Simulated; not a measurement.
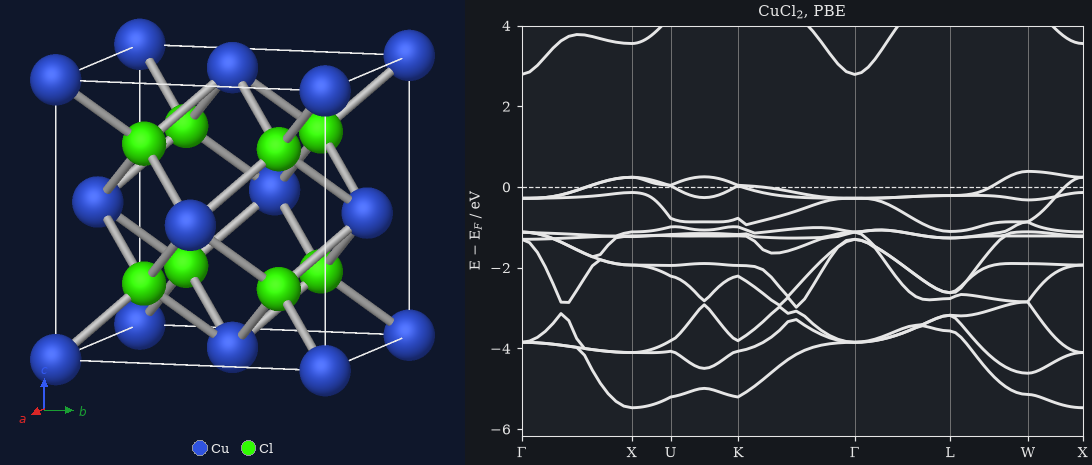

Band structure, beside the structure. Energies are counted from the Fermi level. The path runs straight from each named point to the next.

The input:

```
crystal:
  lattice:
    - [0.0, 3.0913396959, 3.0913396959]
    - [3.0913396959, 0.0, 3.0913396959]
    - [3.0913396959, 3.0913396959, 0.0]
  atoms:
    - { symbol: Cu, position: [0.0, 0.0, 0.0] }
    - { symbol: Cl, position: [0.25, 0.25, 0.25] }
    - { symbol: Cl, position: [0.75, 0.75, 0.75] }
kpoints:
  mp_grid: { grid: [11, 11, 11] }
  band_path:
    path:
      - [0.0, 0.0, 0.0]
      - [0.5, 0.0, 0.5]
      - [0.625, 0.25, 0.625]
      - [0.375, 0.375, 0.75]
      - [0.0, 0.0, 0.0]
      - [0.5, 0.5, 0.5]
      - [0.5, 0.25, 0.75]
      - [0.5, 0.0, 0.5]
    npoints: 14
scf:
  occupations: { method: fermi_dirac, width: 0.03 }
hamiltonian:
  xc: pbe
  pseudopotentials: { kind: all_electron, lapw: { basis_error: 0.0005 } }
output:
  forces: true
  stress: true
  eigenvalues: true
  fatbands: true
  populations: true
  dos: { projected: true, de: 0.2, e_range: [-14, 8] }
```

Run as:
```bash
dft run input.yaml --threads 1 --pin off --max-ram 3072MiB --backend cpu --events-out ev --progress --plain --runs-dir out
```

Question: Does this material conduct, going by its bands?

Answer: A metal: 2 bands cross the Fermi level along this path.

The electron count is odd and the run has no spin polarisation, so a magnetic state may lie lower.

The run behind this (3 atoms in its input) took 34 s on one thread of Intel Xeon Platinum 8488C (Sapphire Rapids). The host was shared with other jobs. The program was a development build.
